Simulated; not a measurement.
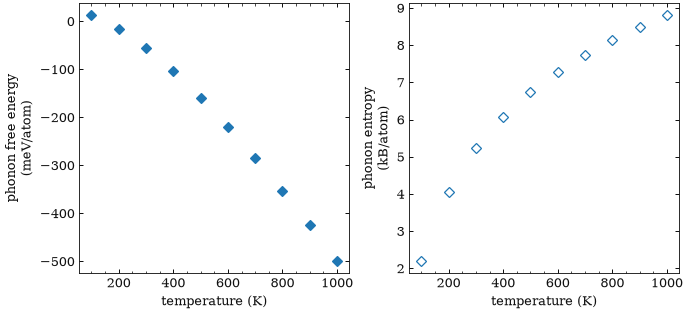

The figure shows the phonon free energy and phonon entropy against temperature for HfTe₂, space group P-3m1 (No. 164) (cell built by us, not taken from a database).

Structure:
```
CELL_PARAMETERS angstrom
3.87606 0.00000 0.00000
-1.93803 3.35676 0.00000
0.00000 0.00000 6.61358
ATOMIC_POSITIONS crystal
Hf 0.00000 0.00000 0.00000
Te 0.33333 0.66667 0.26961
Te 0.66667 0.33333 0.73039
```

How it was computed, with an electronic-structure code: plane-wave density functional theory, PAW datasets, Gaussian smearing 0.15 eV: harmonic lattice thermodynamics at fixed volume from displacements in the supercell given; kB is Boltzmann's constant. Level: PBEsol, no spin polarisation.

- PAW set: soft_2
- wave cutoff: 420 eV
- k mesh of unit cell: 10×10×6
- supercell: (2, 2, 1)

How does the phonon free energy vary with temperature?

It falls from 12 meV/atom at temperature 100 K to −499 meV/atom at 1000 K.

Read off the course of the phonon entropy.

It rises from 2.196 kB/atom at temperature 100 K to 8.802 kB/atom at 1000 K.

What does the calculation give for the zero point phonon energy?

19.9 meV/atom.

Limits of the calculation: a metal or a gap under 0.1 eV, low and unstable modes depend on mesh and smearing; no dispersion term, layers or molecules are underbound.

Timing: the PBEsol phonon run behind this took 3.2 min of wall time on 4 threads of Arm Neoverse V2, with a peak memory of 2.4 GiB. Command: `dft run input.yaml --threads 4 --pin off --max-ram 8192MiB --backend cpu --events-out ev --progress --plain --runs-dir out`. The host was shared with other jobs. The program was a development build.
